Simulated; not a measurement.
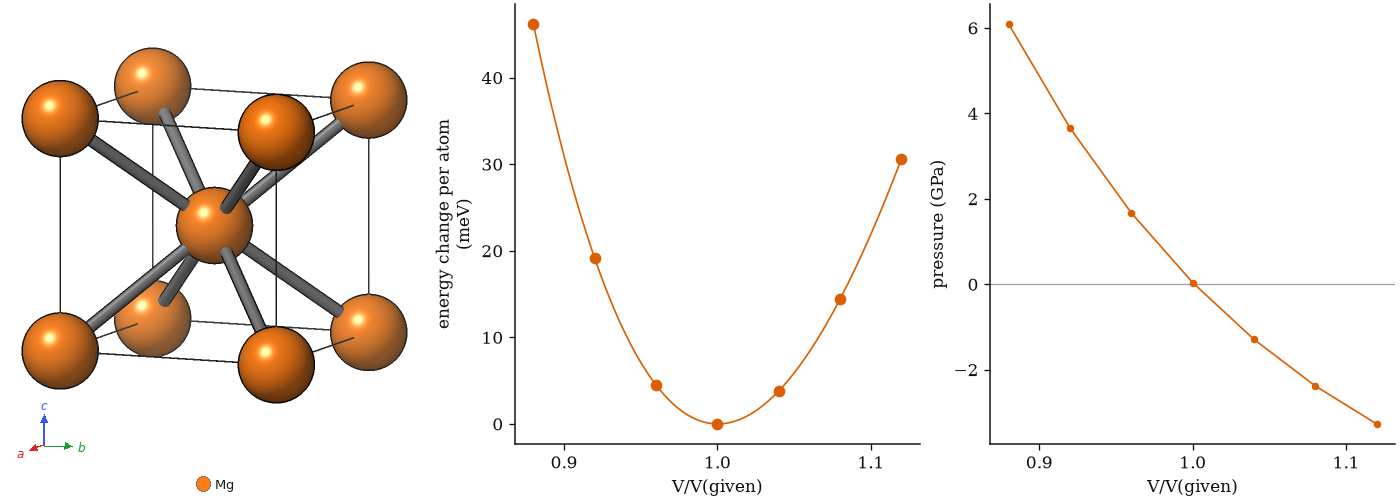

Plotted: energy change per atom and pressure against V/V(given) for Mg, space group Im-3m (No. 229). The conventional cell is drawn beside the plot.

Starting cell:
```
CELL_PARAMETERS angstrom
-1.77780 1.77780 1.77780
1.77780 -1.77780 1.77780
1.77780 1.77780 -1.77780
ATOMIC_POSITIONS crystal
Mg 0.00000 0.00000 0.00000
```

Method: plane-wave DFT, scalar-relativistic PAW made under PBE with cores redone for the functional, no dispersion; the given relaxed cell is scaled uniformly, energy at zero smearing counts from the unscaled cell, pressure at the given Fermi-Dirac smearing is positive in compression. Level: PBEsol, no spin polarisation.

- wave cutoff: 420 eV
- smearing width: 0.1 eV
- k mesh: 14×14×14

V(given) is 22.48 Å³/atom.

**How stiff is the solid, and where is its volume at rest?**

A third-order Birch–Murnaghan fit gives V0 = 22.48 Å³/atom, B0 = 36.8 GPa and B′ = 4.0.

**Read off the course of the pressure.**

It falls from 6.09 GPa at V/V(given) 0.88 to −3.27 GPa at 1.12, and changes sign near 1.00.

Timing: 7 timed runs behind this (PBEsol equation of state) took 0.4 to 0.6 s of wall time each (median 0.46 s), on 2 threads of Intel Xeon 6975P-C (Granite Rapids). The hosts were shared with other jobs. The program was a development build.
